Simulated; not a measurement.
System: BN, space group P6_3mc (No. 186) (cell built by us, not taken from a database).

The given structure:
```
B N
1.0
     2.54510    0.00000    0.00000
    -1.27255    2.20412    0.00000
     0.00000    0.00000    8.36592
B N
4 4
Direct
  0.00000 0.00000 0.00040
  0.33333 0.66667 0.24971
  0.00000 0.00000 0.50040
  0.66667 0.33333 0.74971
  0.00000 0.00000 0.18698
  0.33333 0.66667 0.43791
  0.00000 0.00000 0.68698
  0.66667 0.33333 0.93791
```

Method: perturbation theory at the zone centre of a relaxed insulator, optical modes (intensities summed over a level), dielectric tensors and Born charges, a negative frequency is imaginary, spin-unpolarised plane waves. Level: PBEsol.

- periodic directions: 3
- potentials: PAW
- wave cutoff: 420 eV
- k mesh: 9×9×4

What does the calculation give for the infrared spectrum of the zone-centre phonons?

The strongest infrared line is at 1054.1 cm⁻¹, followed by 1038.8 (51 % of it).

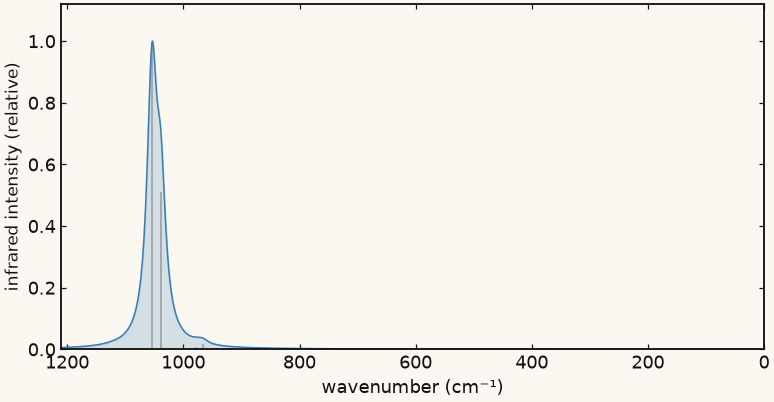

Lines are broadened by Lorentzians of 21 cm⁻¹ full width; the spectrum is scaled to its strongest line. These are zero-field (TO) frequencies; inactive modes don't show.

The PBEsol phonon run behind this took 48 s on 4 threads of Intel Xeon Platinum 8488C (Sapphire Rapids), with a peak memory of 0.89 GiB. The command was `dft run input.yaml --threads 4 --pin off --max-ram 7372MiB --backend cpu --events-out ev --progress --plain --runs-dir out`. The host was shared, and the program was a development build.
